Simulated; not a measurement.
System: CaF₂, space group Fm-3m (No. 225) (cell built by us, not taken from a database).

Input file:
```
crystal:
  lattice:
    - [0.0, 2.7104098867, 2.7104098867]
    - [2.7104098867, 0.0, 2.7104098867]
    - [2.7104098867, 2.7104098867, 0.0]
  atoms:
    - { symbol: Ca, position: [0.0, 0.0, 0.0] }
    - { symbol: F, position: [0.25, 0.25, 0.25] }
    - { symbol: F, position: [0.75, 0.75, 0.75] }
kpoints:
  mp_grid: { grid: [6, 6, 6] }
hamiltonian:
  xc: pbesol
scf:
  occupations: { method: fixed }
phonons:
  method: dfpt
  dielectric: true
  qpoints: [[0, 0, 0]]
  rigid_motions: translations
```

Run as:
```bash
dft run input.yaml --threads 4 --pin off --max-ram 7372MiB --backend cpu --events-out ev --progress --plain --runs-dir out
```

How it was computed, with an electronic-structure code: perturbation theory at the zone centre of a relaxed insulator, optical modes (intensities summed over a level), dielectric tensors and Born charges, a negative frequency is imaginary, spin-unpolarised plane waves. Level: PBEsol.

- periodic directions: 3
- potentials: PAW
- wave cutoff: 420 eV
- k mesh: 6×6×6

Describe the result: the infrared spectrum of the zone-centre phonons.

The strongest infrared line is at 248.9 cm⁻¹, the only infrared-active level.

```tsv
frequency (cm⁻¹)	degeneracy	infrared ((debye/Å)²/amu)
248.9	3	20
318.8	3	0
```

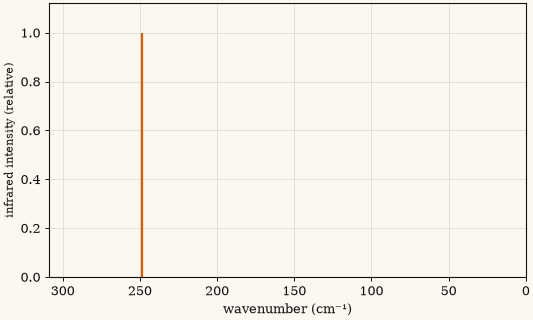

The spectrum is scaled to its strongest line. These are zero-field (TO) frequencies; inactive modes don't show.

The PBEsol phonon run behind this took 4.5 s of wall time on 4 threads of Arm Neoverse V1, with a peak memory of 0.43 GiB. The host was shared, so the time is rough. The program was a development build.
